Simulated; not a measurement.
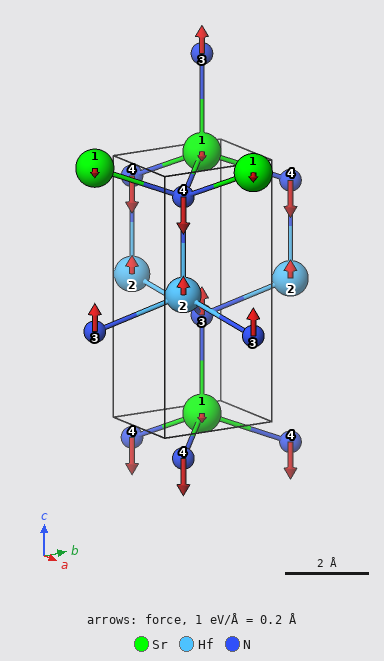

Starting geometry of solid SrHfN2 (a generated structure, set up in P3m1) with the computed forces as red arrows. A ball-and-stick model of the cell of the calculation, seen slightly off an axis.

Level of theory: DFT, PBEsol, plane waves, PAW. Settings: plane-wave cutoff 420 eV; k-point mesh 6 × 6 × 4; occupations fermi dirac; smearing width 0.03 eV; no spin polarisation; cell and atoms relaxed; force threshold 0.01 eV/Å; at most 120 steps.

> Is this structure relaxed? If not, where do the atoms go?

It isn't relaxed: the largest force vector, on N4, is 4.66 eV/Å. The atoms end up moving mostly along the starting forces (cosine between the two patterns 0.96). Over 9 accepted moves (11 points after the start) the energy falls by 664 meV per atom. Largest force component: 4.7 eV/Å at the start, 0.0068 eV/Å at the end. The pressure goes from −15.67 to −0.02 GPa. At 2 points the geometry stayed and the basis and grid were re-selected for the new cell (energy shift of 2.4 meV per atom at most each time). N3 moves most relative to the cell: 0.34 Å along +c. Largest moves by element: N 0.34 Å, Sr 0.08 Å, Hf 0.07 Å. The drawn cell changes as follows: a = b 3.899 → 3.661 Å (−6.1 %), c 6.367 → 6.156 Å (−3.3 %); the volume changes by −14.8 %. Among the contacts that change: Hf2–N4 2.388 → 1.908 Å, Sr1–N3 2.388 → 2.720 Å, Hf2–N3 2.388 → 2.173 Å, Sr1–N4 2.388 → 2.348 Å. Among the angles between lasting bonds that change: N4–Sr1–N4 109.5° → 102.4°, Sr1–N4–Sr1 109.5° → 102.4°, Sr1–N4–Hf2 109.5° → 115.8°. The space group stays P3m1 (No. 156).

Run time: the PBEsol relaxation behind this (4 atoms in its input) took 21 s on 2 threads of AMD EPYC 7R13 (Zen 3), with a peak memory of 0.59 GiB. Launch command: `dft run input.yaml --threads 2 --pin off --max-ram 20275MiB --backend cpu --events-out ev --progress --plain --runs-dir out`. The host was shared with other jobs. The program was a development build.
